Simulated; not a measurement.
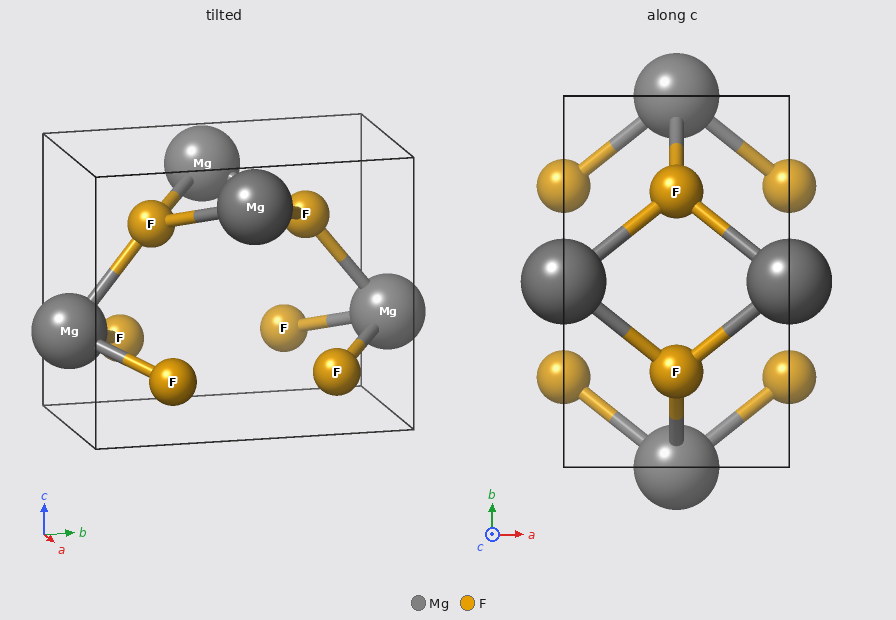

The crystal in a ball-and-stick representation, seen slightly off an axis and along the c axis. The conventional unit cell is drawn as a box. Cell: a = 3.09 Å, b = 5.08 Å, c = 4.30 Å, α = 90.00°, β = 90.00°, γ = 90.00°.

The structure was taken from a structure type filled with these elements by a generator (whether the compound takes this form wasn't checked). Earlier steps of the study may have refined or changed the cell and positions. An electronic-structure calculation with the program was run on it.

### Characterise what is shown.

The structure is one of MgF₂. Symmetry: Imm2 (No. 44), body-centred orthorhombic lattice. Content of the cell: 2 Mg, 4 F (Z = 2). The Mg atoms are each bonded to six F in a distorted trigonal prismatic arrangement at about 2.0 Å. Around each F lie three Mg at about 2.0 Å. The bonds build a three-dimensional framework.

Run with DFT PBE, scalar-relativistic, plane waves, PAW and these settings: cutoff 420 eV, k-points about 0.25 Å⁻¹ apart, Gaussian smearing of 0.02 eV, no spin polarisation.

### What is the band gap, if any?

An insulator at this level, with a gap of 5.76 eV, indirect.

### What does a Bader analysis give?

Mg +1.78 e; F -0.89 e.

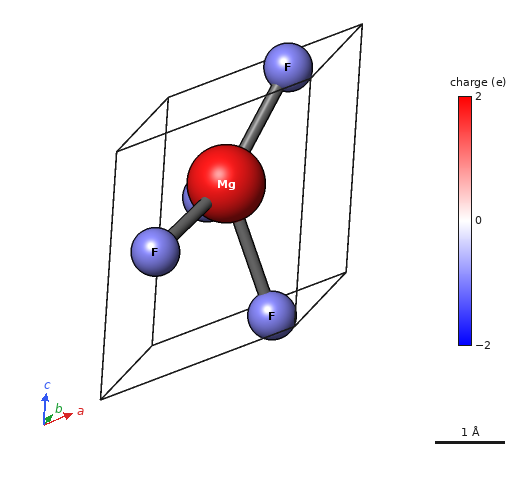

The atoms coloured by those charges. The run's cell of 3 atoms is drawn in a reduced setting, so axes and origin can differ from the first picture.

### Are forces and stress small enough to call this relaxed?

Yes. All forces vanish to within 0.01 eV/Å. The pressure is 0.0 GPa, close to zero.

The PBE single point behind this (3 atoms in its input) took 38 s (wall time) on one thread of Arm Neoverse V2, with a peak memory of 0.41 GiB. The command was `dft run input.yaml --threads 1 --pin off --max-ram 2560MiB --backend cpu --events-out ev --progress --plain --runs-dir out`. The host was shared with other jobs. The program was a development build.
